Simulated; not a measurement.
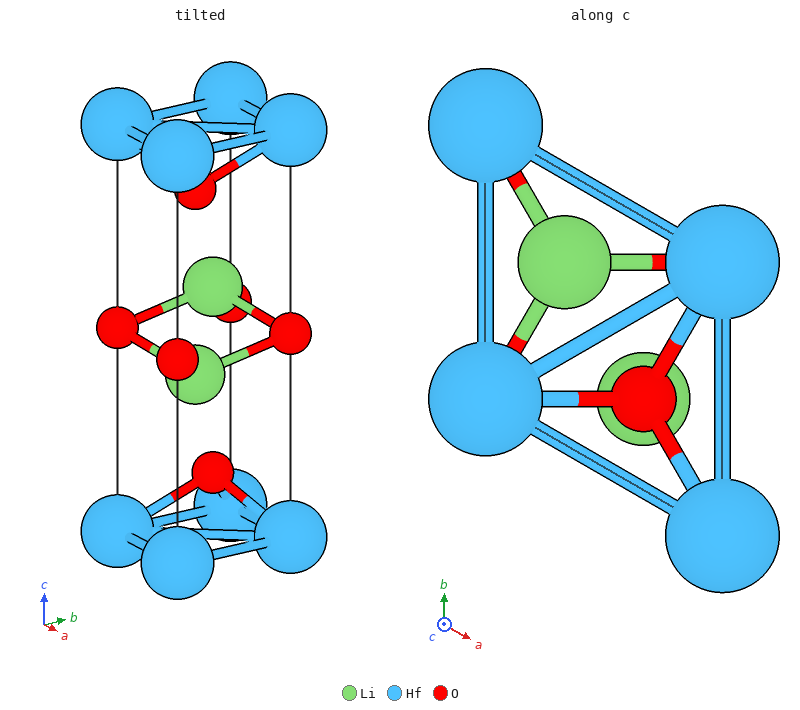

View slightly off an axis and along the c axis, drawn as a ball-and-stick model. One conventional unit cell is framed, with atoms on its boundary repeated.

Li₂HfO₃, space group P-3m1 (No. 164), a = 3.21 Å, b = 3.21 Å, c = 7.57 Å, α = 90.00°, β = 90.00°, γ = 120.00°.

Setup: DFT, PBEsol, plane waves, PAW; plane waves up to 420 eV, 9×9×4 k-mesh, Fermi-Dirac smearing of 0.03 eV, no spin polarisation.

### What does the calculation say: metal or gapped?

A semiconductor at this level, with a gap of 1.25 eV, indirect; the smallest direct gap is 1.59 eV.

The structure was taken from a structure type filled with these elements by a generator (whether the compound takes this form wasn't checked). Atoms and cell were optimised with DFT, PBEsol, plane waves, PAW.

Time and hardware: the PBEsol relaxation behind this (6 atoms in its input) took 1.8 min (wall time) on 2 threads of Intel Xeon at 2.5 GHz (Skylake/Cascade Lake), with a peak memory of 0.45 GiB. The host was shared, and the program was a development build.
